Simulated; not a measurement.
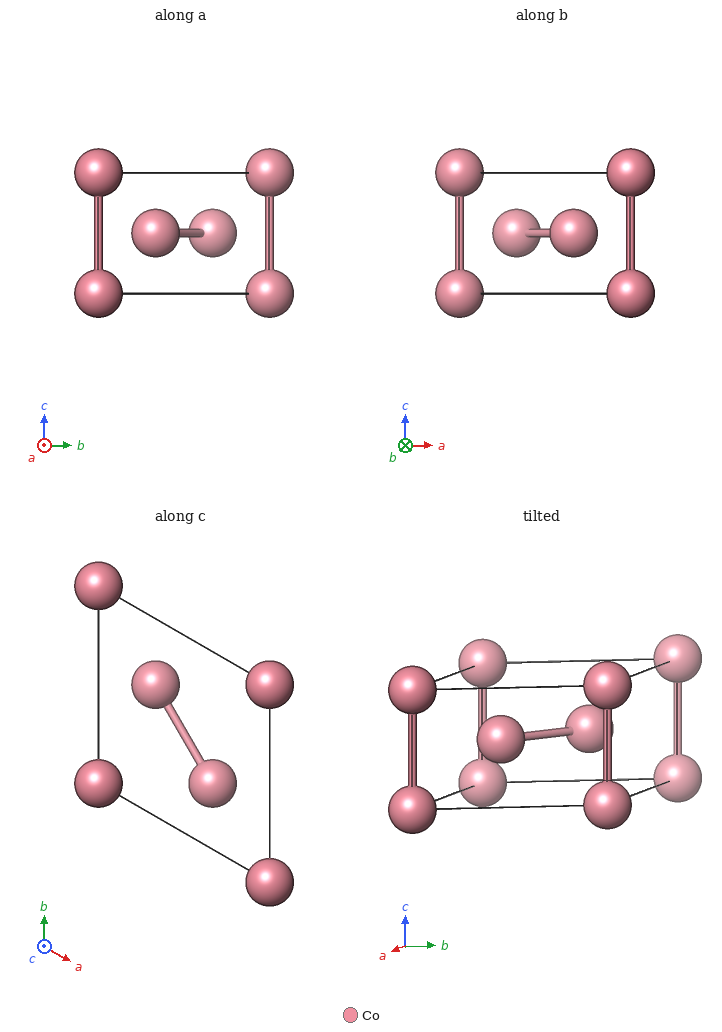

A ball-and-stick rendering, viewed along the a axis, along the b axis, along the c axis and slightly off an axis. The parallelepiped is the conventional unit cell.

Lattice parameters: a = 3.7747 Å, b = 3.7747 Å, c = 2.3094 Å, α = 90.000°, β = 90.000°, γ = 120.000°.

**Give the structure in the form of a CIF in P1 with every atom of the cell.**

```cif
data_structure
_symmetry_space_group_name_H-M 'P 1'
_symmetry_Int_Tables_number 1
_cell_length_a 3.7747
_cell_length_b 3.7747
_cell_length_c 2.3094
_cell_angle_alpha 90.000
_cell_angle_beta 90.000
_cell_angle_gamma 120.000
_cell_volume 28.50
loop_
_atom_site_label
_atom_site_type_symbol
_atom_site_fract_x
_atom_site_fract_y
_atom_site_fract_z
_atom_site_occupancy
Co1 Co 0.0000 0.0000 0.0000 1
Co2 Co 0.3333 0.6667 0.5000 1
Co3 Co 0.6667 0.3333 0.5000 1
```

Source of the structure: a structure type filled with this element by a generator (whether the element takes this form wasn't checked). Earlier steps of the study may have refined or changed the cell and positions. A calculation with the program used it as input.

At this level of theory the cell isn't at rest (compressed, at 38 GPa), so its distances can differ from those at equilibrium, the more so the softer the solid.

Time and hardware: the r2SCAN equation of state behind this (3 atoms in its input) needed 76 s (wall time) on one thread of Intel Xeon Platinum 8259CL (Skylake/Cascade Lake). Command: `dft run input.yaml --threads 1 --pin off --max-ram 3584MiB --backend cpu --events-out ev --progress --plain --runs-dir out`. The host was shared, and the program was a development build.
